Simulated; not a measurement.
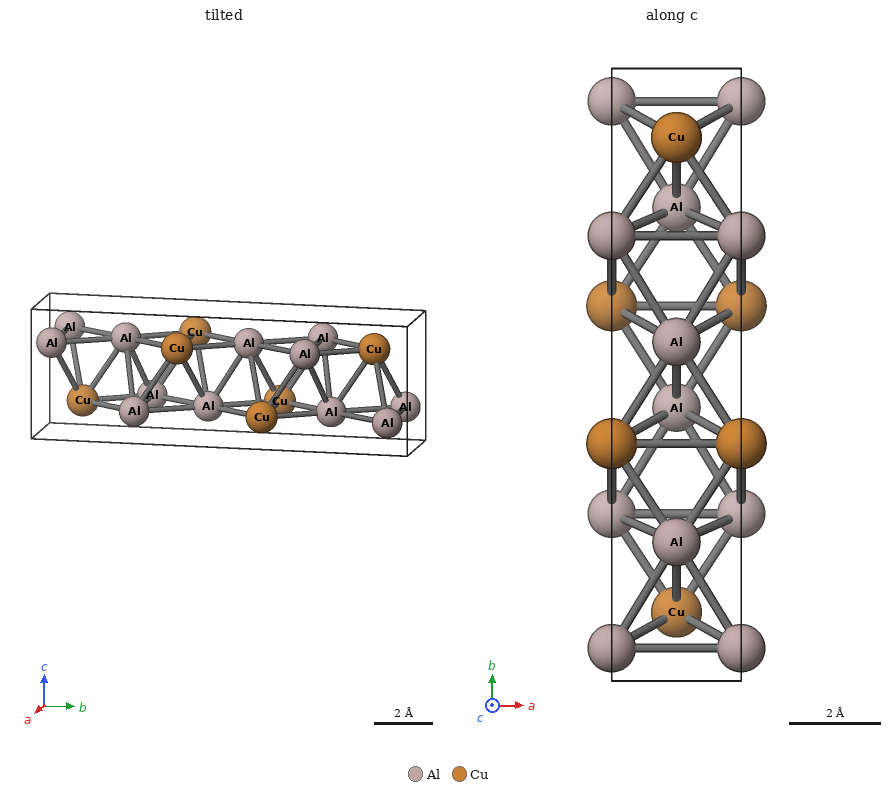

We look at a ball-and-stick model of the crystal slightly off an axis and along the c axis. The conventional unit cell is drawn as a box. Cell: a = 2.85 Å, b = 13.48 Å, c = 4.62 Å, α = 90.00°, β = 90.00°, γ = 90.00°.

Starting structure: a structure type filled with these elements by a generator (whether the compound takes this form wasn't checked). Earlier steps of the study may have refined or changed the cell and positions. The program was used for an electronic-structure calculation on it.

Characterise what is shown.

Formula: Al2Cu. The symmetry is that of Cmcm (No. 63), on a base-centred orthorhombic lattice. Atoms per cell: 12 (8 Al, 4 Cu). The Cu atoms are each bonded to ten Al and two Cu in a distorted anticuboctahedral arrangement (about 2.6 to 2.8 Å to Al, 2.8 Å to Cu). Al takes two kinds of site: 4c with eight Al and four Cu in a distorted anticuboctahedral arrangement (about 2.7 to 2.8 Å to Al, 2.6 to 2.8 Å to Cu); 4c with six Al and six Cu in a distorted anticuboctahedral arrangement (about 2.7 to 2.8 Å to Al, 2.7 to 2.8 Å to Cu). The bonds build a three-dimensional framework.

Run with an electronic-structure code, DFT PBE, scalar-relativistic, plane waves, PAW and these settings: plane-wave cutoff 420 eV, k-points about 0.17 Å⁻¹ apart, Gaussian smearing of 0.1 eV, no spin polarisation.

Is the electronic structure metallic or gapped?

No gap: in this calculation bands cross the Fermi level.

Give the Bader charge of each element.

Al +0.45 e; Cu -0.91 e.

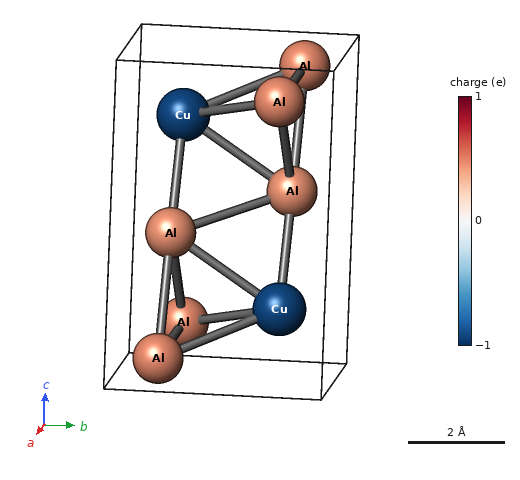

The atoms coloured by those charges. The run's cell of 6 atoms is drawn in a reduced setting, so axes and origin can differ from the first picture.

Is the structure relaxed at this level of theory?

Yes. All forces vanish to within 0.01 eV/Å. The pressure is 0.0 GPa, close to zero.

Time and hardware: the PBE single point behind this (6 atoms in its input) took 7.7 min (wall time) on one thread of Intel Xeon at 2.5 GHz (Skylake/Cascade Lake), with a peak memory of 1.3 GiB. Launch command: `dft run input.yaml --threads 1 --pin off --max-ram 2560MiB --backend cpu --events-out ev --progress --plain --runs-dir out`. The host was shared, so the time is rough. The program was a development build.
